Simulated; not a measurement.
Geometry relaxation, with input and output: MoN2 (part 1 of 2)

The run: geometry relaxation of MoN2 (3 atoms in the cell). Method and program: DFT PBE+D3(BJ), scalar-relativistic, plane waves, PAW, no spin polarisation.

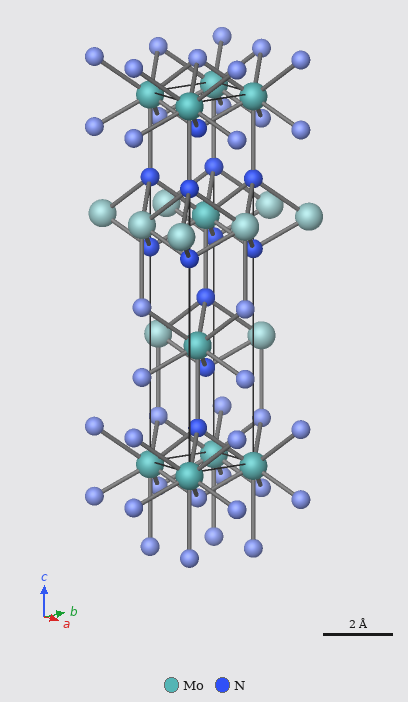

Fig. 1: The starting structure (ball-and-stick view of the cell 3 times as large as that of the calculation, set on its symmetry axes, seen slightly off an axis; neighbours outside the cell are drawn fainter).

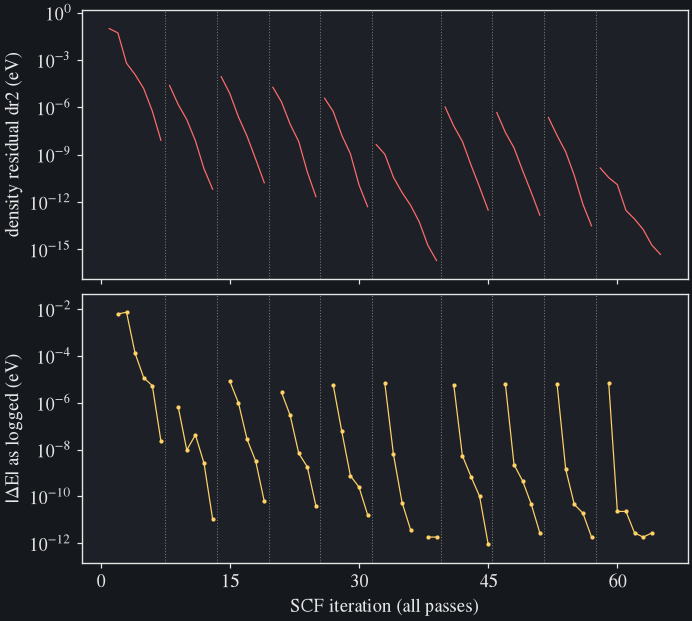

Fig. 2: Convergence of the self-consistent field: density residual dr2 and size of the energy change against the SCF iteration. The dotted lines part the SCF passes of the relaxation: geometry steps, rejected trials and re-solves on a re-selected basis. The 10 passes take 6 to 8 iterations each, 65 in all.

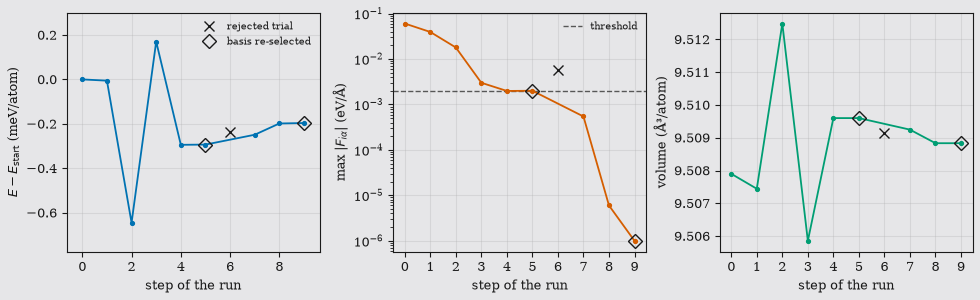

Fig. 3: Progress of the relaxation, step by step (the first geometry is step 0 here and step 1 in the log). The atoms keep their places relative to the cell (all moves are under 0.005 Å). Among the contacts that change: Mo1–N2 2.409 → 2.417 Å. The space group stays R3m (No. 160). The energy falls by 0.2 meV per atom in 7 geometry steps. With the target pressure of 20.4 GPa, the enthalpy E + pV changes by −0.1 meV per atom. The largest force component goes from 0.06 to under 0.0001 eV/Å. Pressure: 20.53 GPa at the start and 20.40 GPa at the end. The line search rejected the trial step at point 6 (counted from 0) and went back. 1 further SCF at an unchanged geometry re-selected the plane-wave basis for the new cell. The energy change given includes the shifts at the re-selections in mid-walk, which come without any move. A last SCF at the same geometry on a re-selected plane-wave basis shifts the energy by +0.0 meV per atom. (Atoms are counted from 1 in the order of the input.)

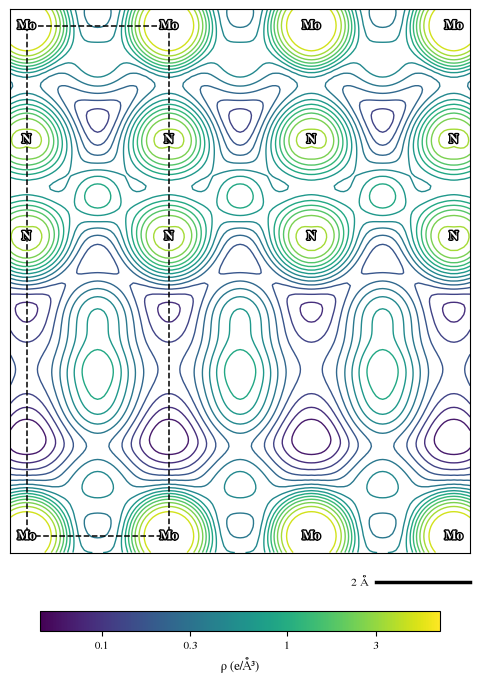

Fig. 4: Valence pseudo-density on the (010) plane of the conventional cell. The plane passes through Mo and N nuclei. Away from the nuclei the density in this plane falls to 0.05 e/Å³ at its lowest. Core electrons are frozen (PAW), so the fields are smoothed inside the atomic spheres.

These pictures come from the run below.

## Input
```yaml
crystal:
  lattice:
    - [1.5119232501, 0.8729092943, 3.6021004291]
    - [-1.5119232501, 0.8729092943, 3.6021004291]
    - [0.0, -1.745818592, 3.6021004283]
  atoms:
    - { symbol: Mo, position: [1.0082304183, 0.0082304183, 0.0082304183] }
    - { symbol: "N", position: [0.2311583968, 0.2311583968, 0.2311583968] }
    - { symbol: "N", position: [0.4206111848, 0.4206111848, 0.4206111848] }
basis:
  ecutwfc: 420
kpoints:
  mp_grid: { grid: [18, 18, 18] }
hamiltonian:
  xc: pbe
  dispersion: d3bj
scf:
  occupations: { method: fermi_dirac, width: 0.1 }
output:
  forces: true
  stress: true
  eigenvalues: true
  write_density: true
  write_potential: true
  elf: true
  volumetric_format: npy
relax:
  adjacent_minimum: "off"
  f_tol: 0.002
  max_steps: 60
  cell: { stress_tol: 0.02, p_target: 20.4 }
```

Command:
```bash
dft run input.yaml --threads 1 --pin off --max-ram 2560MiB --backend cpu --events-out ev --progress --plain --runs-dir out
```

## Log
```
Engine: dft, x86_64-unknown-linux-gnu
Pseudopotentials: kind: paw
Pseudopotential: Mo, paw, valence charge 14, recommended cutoff 420 eV (normal), Mo.paw
Pseudopotential: N, paw, valence charge 5, recommended cutoff 420 eV (normal), N.paw
Functional definition: PBE
  parameter kappa = 0.804
  parameter beta = 0.06672455060314922
  exchange = pbe_x(kappa = kappa, mu = beta*pi^2/3)
  correlation = pbe_c(beta = beta)
Crystal: 3 atoms, lattice volume = 28.524 Å³
Basis set: ecut = 420 eV, 559 PW (Γ), exchange–correlation on 54×54×54 points (8 copies of the dense FFT grid, shifted against one another)
Bands: 16, of which v1, the nominal top of the filled ones, is band 12 counted from 1 (11 counted from 0)
Symmetry: 6 space group operations
Space group: R3m (ITA 160), of the structure as read, at distance tolerance 3.1e-5 Å
k-points: 580 of 5832 (time reversal used)
Non-local potential: Mo, projectors of the file, l = 0: 3, l = 1: 2, l = 2: 2, l = 3: 1
Non-local potential: N, projectors of the file, l = 0: 2, l = 1: 2, l = 2: 1
PAW form: soft (Blöchl's): semilocal exchange-correlation on the pseudo side does not see the compensation charge
PAW one-centre angular grid: Mo, 590 points (default); XC on 64 Gauss nodes
PAW one-centre angular grid: N, 110 points (default); XC on 64 Gauss nodes
Initial density: superposition of atomic densities (neutral atoms: chi_scale 0, normalization atom), corrected by the library's trained network
Initial wavefunctions: pseudopotential atomic-orbital guess
Functional: x = pbe(κ = 0.804, μ = 0.2195149727645171), c = pbe(β = 0.06672455060314922)
SCF iter   1: F=—  HF=-5723.376117 eV  |F-HF|=—  |Δ(HF+E_count)|=         —  Δρ=1.97e-2  dr2=9.65e-2  ethr=1.77e-3  ⟨swp⟩=5.4  Hψ=50349  notcnv=0
preconditioner: auto → none  [metal: Δε(μ)=0.008 eV  Ē_g=9.772 eV  σ=0.100 eV  W_gap=0.02  n_scr=8 (ndim 8)  ℏωp=27.8 eV  f_vac=0.000  D(μ)=1.02/eV (n_scr^D=8)  sad-step TF]
SCF iter   2: F=—  HF=-5723.369938 eV  |F-HF|=—  |Δ(HF+E_count)|=   6.18e-3  Δρ=1.24e-2  dr2=5.18e-2  ethr=4.02e-4  ⟨swp⟩=1.0  Hψ=13920  notcnv=0
SCF iter   3: F=—  HF=-5723.362544 eV  |F-HF|=—  |Δ(HF+E_count)|=   7.39e-3  Δρ=1.80e-3  dr2=6.22e-4  ethr=2.16e-4  ⟨swp⟩=2.5  Hψ=12179  notcnv=0
SCF iter   4: F=—  HF=-5723.362415 eV  |F-HF|=—  |Δ(HF+E_count)|=   1.29e-4  Δρ=6.33e-4  dr2=1.17e-4  ethr=2.59e-6  ⟨swp⟩=2.3  Hψ=14963  notcnv=0
SCF iter   5: F=—  HF=-5723.362403 eV  |F-HF|=—  |Δ(HF+E_count)|=   1.17e-5  Δρ=2.52e-4  dr2=1.53e-5  ethr=4.86e-7  ⟨swp⟩=2.5  Hψ=13110  notcnv=0
SCF iter   6: F=—  HF=-5723.362409 eV  |F-HF|=—  |Δ(HF+E_count)|=   5.32e-6  Δρ=4.97e-5  dr2=5.68e-7  ethr=6.37e-8  ⟨swp⟩=2.5  Hψ=14607  notcnv=0
SCF iter   7: F=-5723.362409 eV  HF=-5723.362409 eV  |F-HF|=3.77e-9  |Δ(HF+E_count)|=   2.27e-8  Δρ=7.66e-6  dr2=8.02e-9  ethr=4.17e-10  ⟨swp⟩=9.4  Hψ=64560  notcnv=0
SCF 1 converged in 7 iterations: F = -5723.362409 eV  dr2 = 8.02e-9
  greatest PAW one-centre occupation: 0.998 electrons in one spin orbital (limit 2), on the Mo atom at site 0 (counted from 0), in its partial waves of l = 0
relax step   1: F+E_penalty+E_count = -5723.36240870 eV  Δ(F+E_penalty+E_count) = +0.000e0 eV  max|allowed force component| = 6.030e-2 eV/Å  Δτ_max = 0.0000 Å  P = +20.531 GPa  Ω = 28.524 Å³  (7 SCF iters, dr2 threshold 1.00e-7 eV, accepted)
Crystal: 3 atoms, lattice volume = 28.522 Å³
Initial density: handed on by an earlier stage of this run
Initial wavefunctions: those handed on with the density
iter 1 solved again at ethr=1.08e-7 eV; its pass at ethr=3.10e-3 eV (dr2=2.60e-5 eV) is discarded
SCF iter   1: F=—  HF=-5723.362425 eV  |F-HF|=—  |Δ(HF+E_count)|=         —  Δρ=3.12e-4  dr2=2.42e-5  ethr=1.08e-7  ⟨swp⟩=2.0  Hψ=60421  notcnv=0
preconditioner: auto → none  [metal: Δε(μ)=0.008 eV  Ē_g=9.817 eV  σ=0.100 eV  W_gap=0.02  n_scr=8 (ndim 8)  ℏωp=27.8 eV  f_vac=0.000  D(μ)=1.02/eV (n_scr^D=8)]
SCF iter   2: F=—  HF=-5723.362426 eV  |F-HF|=—  |Δ(HF+E_count)|=   6.81e-7  Δρ=1.18e-4  dr2=1.52e-6  ethr=1.01e-7  ⟨swp⟩=2.0  Hψ=12560  notcnv=0
iter 3 did not close the SCF: its close was put off for the readings that it lacked (scf_convergence_deferred on its scf_iter line)
SCF iter   3: F=-5723.362426 eV  HF=-5723.362426 eV  |F-HF|=1.65e-8  |Δ(HF+E_count)|=   9.51e-9  Δρ=4.35e-5  dr2=1.66e-7  ethr=6.33e-9  ⟨swp⟩=2.4  Hψ=13700  notcnv=0
iter 4 did not close the SCF: its close was put off for the readings that it lacked (scf_convergence_deferred on its scf_iter line)
SCF iter   4: F=-5723.362426 eV  HF=-5723.362426 eV  |F-HF|=8.56e-10  |Δ(HF+E_count)|=   4.23e-8  Δρ=9.10e-6  dr2=7.60e-9  ethr=6.90e-10  ⟨swp⟩=2.4  Hψ=13637  notcnv=0
iter 5 did not close the SCF: its close was put off for the readings that it lacked (scf_convergence_deferred on its scf_iter line)
SCF iter   5: F=-5723.362426 eV  HF=-5723.362426 eV  |F-HF|=3.82e-11  |Δ(HF+E_count)|=   2.62e-9  Δρ=9.22e-7  dr2=1.27e-10  ethr=3.17e-11  ⟨swp⟩=2.3  Hψ=14613  notcnv=0
SCF iter   6: F=-5723.362426 eV  HF=-5723.362426 eV  |F-HF|=4.55e-12  |Δ(HF+E_count)|=  1.09e-11  Δρ=2.60e-7  dr2=6.47e-12  ethr=1.00e-12  ⟨swp⟩=4.1  Hψ=47422  notcnv=0
SCF 2 converged in 6 iterations: F = -5723.362426 eV  dr2 = 6.47e-12
relax step   2: F+E_penalty+E_count = -5723.36242617 eV  Δ(F+E_penalty+E_count) = -1.746e-5 eV  max|allowed force component| = 3.930e-2 eV/Å  Δτ_max = 0.0010 Å  P = +20.499 GPa  Ω = 28.522 Å³  energy of the carried Pulay correction = +5.346e-6 eV  (6 SCF iters, dr2 threshold 3.00e-7 eV, accepted)
Crystal: 3 atoms, lattice volume = 28.537 Å³
iter 1 solved again at ethr=4.09e-7 eV; its pass at ethr=3.10e-3 eV (dr2=9.81e-5 eV) is discarded
SCF iter   1: F=—  HF=-5723.364353 eV  |F-HF|=—  |Δ(HF+E_count)|=         —  Δρ=5.74e-4  dr2=8.66e-5  ethr=4.09e-7  ⟨swp⟩=2.5  Hψ=59797  notcnv=0
preconditioner: auto → none  [metal: Δε(μ)=0.010 eV  Ē_g=9.809 eV  σ=0.100 eV  W_gap=0.03  n_scr=8 (ndim 8)  ℏωp=27.8 eV  f_vac=0.000  D(μ)=1.02/eV (n_scr^D=8)]
SCF iter   2: F=—  HF=-5723.364345 eV  |F-HF|=—  |Δ(HF+E_count)|=   8.23e-6  Δρ=1.89e-4  dr2=7.39e-6  ethr=3.61e-7  ⟨swp⟩=2.4  Hψ=12445  notcnv=0
SCF iter   3: F=—  HF=-5723.364344 eV  |F-HF|=—  |Δ(HF+E_count)|=   9.86e-7  Δρ=4.14e-5  dr2=2.46e-7  ethr=3.08e-8  ⟨swp⟩=2.1  Hψ=11555  notcnv=0
iter 4 did not close the SCF: its close was put off for the readings that it lacked (scf_convergence_deferred on its scf_iter line)
SCF iter   4: F=-5723.364344 eV  HF=-5723.364344 eV  |F-HF|=8.40e-10  |Δ(HF+E_count)|=   2.75e-8  Δρ=1.12e-5  dr2=1.47e-8  ethr=1.03e-9  ⟨swp⟩=2.0  Hψ=13165  notcnv=0
iter 5 did not close the SCF: its close was put off for the readings that it lacked (scf_convergence_deferred on its scf_iter line)
SCF iter   5: F=-5723.364344 eV  HF=-5723.364344 eV  |F-HF|=2.01e-10  |Δ(HF+E_count)|=   3.21e-9  Δρ=1.93e-6  dr2=5.21e-10  ethr=6.12e-11  ⟨swp⟩=2.1  Hψ=13458  notcnv=0
SCF iter   6: F=-5723.364344 eV  HF=-5723.364344 eV  |F-HF|=9.09e-13  |Δ(HF+E_count)|=  6.09e-11  Δρ=3.60e-7  dr2=1.65e-11  ethr=2.17e-12  ⟨swp⟩=4.6  Hψ=48425  notcnv=0
SCF 3 converged in 6 iterations: F = -5723.364344 eV  dr2 = 1.65e-11
relax step   3: F+E_penalty+E_count = -5723.36434366 eV  Δ(F+E_penalty+E_count) = -1.917e-3 eV  max|allowed force component| = 1.792e-2 eV/Å  Δτ_max = 0.0019 Å  P = +20.235 GPa  Ω = 28.537 Å³  energy of the carried Pulay correction = -5.377e-5 eV  (6 SCF iters, dr2 threshold 1.70e-7 eV, accepted)
Crystal: 3 atoms, lattice volume = 28.518 Å³
iter 1 solved again at ethr=8.34e-8 eV; its pass at ethr=3.10e-3 eV (dr2=2.00e-5 eV) is discarded
SCF iter   1: F=—  HF=-5723.361897 eV  |F-HF|=—  |Δ(HF+E_count)|=         —  Δρ=2.59e-4  dr2=1.87e-5  ethr=8.34e-8  ⟨swp⟩=2.0  Hψ=60343  notcnv=0
preconditioner: auto → none  [metal: Δε(μ)=0.010 eV  Ē_g=9.816 eV  σ=0.100 eV  W_gap=0.03  n_scr=8 (ndim 8)  ℏωp=27.8 eV  f_vac=0.000  D(μ)=1.02/eV (n_scr^D=8)]
SCF iter   2: F=—  HF=-5723.361900 eV  |F-HF|=—  |Δ(HF+E_count)|=   2.78e-6  Δρ=8.48e-5  dr2=2.17e-6  ethr=7.78e-8  ⟨swp⟩=2.7  Hψ=13714  notcnv=0
iter 3 did not close the SCF: its close was put off for the readings that it lacked (scf_convergence_deferred on its scf_iter line)
SCF iter   3: F=-5723.361899 eV  HF=-5723.361899 eV  |F-HF|=3.91e-8  |Δ(HF+E_count)|=   2.93e-7  Δρ=2.04e-5  dr2=8.60e-8  ethr=9.03e-9  ⟨swp⟩=2.2  Hψ=11549  notcnv=0
iter 4 did not close the SCF: its close was put off for the readings that it lacked (scf_convergence_deferred on its scf_iter line)
SCF iter   4: F=-5723.361899 eV  HF=-5723.361899 eV  |F-HF|=7.97e-10  |Δ(HF+E_count)|=   6.90e-9  Δρ=6.72e-6  dr2=6.72e-9  ethr=3.58e-10  ⟨swp⟩=2.1  Hψ=13473  notcnv=0
iter 5 did not close the SCF: its close was put off for the readings that it lacked (scf_convergence_deferred on its scf_iter line)
SCF iter   5: F=-5723.361899 eV  HF=-5723.361899 eV  |F-HF|=5.46e-12  |Δ(HF+E_count)|=   1.81e-9  Δρ=7.09e-7  dr2=7.85e-11  ethr=2.80e-11  ⟨swp⟩=2.9  Hψ=14567  notcnv=0
SCF iter   6: F=-5723.361899 eV  HF=-5723.361899 eV  |F-HF|=1.82e-12  |Δ(HF+E_count)|=  3.82e-11  Δρ=1.40e-7  dr2=2.16e-12  ethr=1.00e-12  ⟨swp⟩=4.2  Hψ=46323  notcnv=0
SCF 4 converged in 6 iterations: F = -5723.361899 eV  dr2 = 2.16e-12
relax step   4: F+E_penalty+E_count = -5723.36189942 eV  Δ(F+E_penalty+E_count) = +2.444e-3 eV  max|allowed force component| = 2.999e-3 eV/Å  Δτ_max = 0.0003 Å  P = +20.520 GPa  Ω = 28.518 Å³  energy of the carried Pulay correction = +2.403e-5 eV  (6 SCF iters, dr2 threshold 1.18e-7 eV, accepted)
Crystal: 3 atoms, lattice volume = 28.529 Å³
iter 1 solved again at ethr=1.67e-8 eV; its pass at ethr=3.10e-3 eV (dr2=4.00e-6 eV) is discarded
SCF iter   1: F=—  HF=-5723.363286 eV  |F-HF|=—  |Δ(HF+E_count)|=         —  Δρ=1.13e-4  dr2=3.76e-6  ethr=1.67e-8  ⟨swp⟩=2.3  Hψ=60257  notcnv=0
preconditioner: auto → none  [metal: Δε(μ)=0.010 eV  Ē_g=9.812 eV  σ=0.100 eV  W_gap=0.03  n_scr=8 (ndim 8)  ℏωp=27.8 eV  f_vac=0.000  D(μ)=1.02/eV (n_scr^D=8)]
SCF iter   2: F=—  HF=-5723.363292 eV  |F-HF|=—  |Δ(HF+E_count)|=   5.81e-6  Δρ=4.13e-5  dr2=5.53e-7  ethr=1.57e-8  ⟨swp⟩=2.1  Hψ=13573  notcnv=0
iter 3 did not close the SCF: its close was put off for the readings that it lacked (scf_convergence_deferred on its scf_iter line)
SCF iter   3: F=-5723.363292 eV  HF=-5723.363292 eV  |F-HF|=8.03e-9  |Δ(HF+E_count)|=   5.97e-8  Δρ=8.78e-6  dr2=1.69e-8  ethr=2.30e-9  ⟨swp⟩=2.0  Hψ=10420  notcnv=0
iter 4 did not close the SCF: its close was put off for the readings that it lacked (scf_convergence_deferred on its scf_iter line)
SCF iter   4: F=-5723.363292 eV  HF=-5723.363292 eV  |F-HF|=2.13e-10  |Δ(HF+E_count)|=  7.60e-10  Δρ=2.59e-6  dr2=1.14e-9  ethr=7.02e-11  ⟨swp⟩=2.2  Hψ=13100  notcnv=0
iter 5 did not close the SCF: its close was put off for the readings that it lacked (scf_convergence_deferred on its scf_iter line)
SCF iter   5: F=-5723.363292 eV  HF=-5723.363292 eV  |F-HF|=1.55e-11  |Δ(HF+E_count)|=  2.49e-10  Δρ=3.86e-7  dr2=1.22e-11  ethr=4.76e-12  ⟨swp⟩=2.9  Hψ=16079  notcnv=0
SCF iter   6: F=-5723.363292 eV  HF=-5723.363292 eV  |F-HF|=9.09e-13  |Δ(HF+E_count)|=  1.64e-11  Δρ=6.59e-8  dr2=5.04e-13  ethr=1.00e-12  ⟨swp⟩=4.1  Hψ=40171  notcnv=0
SCF 5 converged in 6 iterations: F = -5723.363292 eV  dr2 = 5.04e-13
relax step   5: F+E_penalty+E_count = -5723.36329154 eV  Δ(F+E_penalty+E_count) = -1.392e-3 eV  max|allowed force component| = 1.982e-3 eV/Å  Δτ_max = 0.0002 Å  P = +20.395 GPa  Ω = 28.529 Å³  energy of the carried Pulay correction = -1.999e-5 eV  (6 SCF iters, accepted)
Initial wavefunctions: pseudopotential atomic-orbital guess (no wavefunctions were taken with the density)
iter 1 solved again at ethr=1.98e-8 eV; its pass at ethr=3.10e-3 eV (dr2=4.75e-6 eV) is discarded
```

Cost: the PBE+D3(BJ) cell relaxation behind this (3 atoms in its input) took 4.3 min of wall time on one thread of AMD EPYC 7R13 (Zen 3), with a peak memory of 0.67 GiB. The host was shared with other jobs. The program was a development build.
